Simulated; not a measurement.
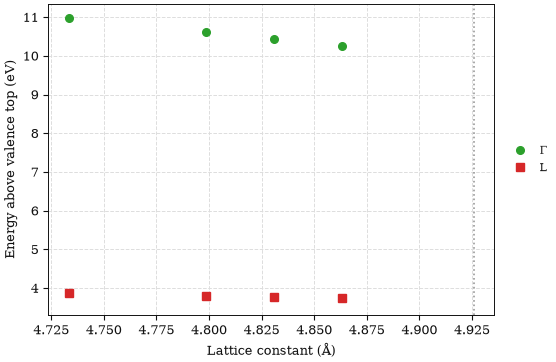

Lowest conduction level at Γ, counted from the valence-band top at W, and the lowest one over the whole k mesh, at L. One run is left out (dotted line).

System: rocksalt NaH, space group Fm-3m, 2 atoms in the primitive cell. The cell is scaled uniformly. Method: PBE, all-electron LAPW, no spin polarisation, no spin-orbit coupling, 12×12×12 k mesh, Fermi-Dirac smearing of 0.08 eV.

| cell | Γ (eV) | L (eV) | pressure (GPa) |
| --- | --- | --- | --- |
| a = 4.733 Å | 10.98 | 3.87 | 1.6 |
| a = 4.799 Å | 10.61 | 3.80 | 0.5 |
| a = 4.831 Å | 10.43 | 3.76 | 0.0 |
| a = 4.863 Å | 10.26 | 3.73 | −0.4 |

Fill in the row for a = 4.926 Å.

Answer. Fits through the other points against the logarithm of the volume give 9.91 eV at Γ and 3.67 eV at L (straight lines). The run itself gives 9.93 and 3.67 eV, within 0.02 eV of the estimates.

What are the deformation potentials dE/d ln V?

Answer. Straight lines against ln V have slopes of −8.8 eV at Γ and −1.7 eV at L.

LDA, GGA and most meta-GGA functionals understate gaps.

Timing: 5 timed runs behind this (inputs of 2 atoms) took 3.6 to 6.2 s of wall time each (median 3.8 s), on one thread (processor not recorded). The program was a development build.
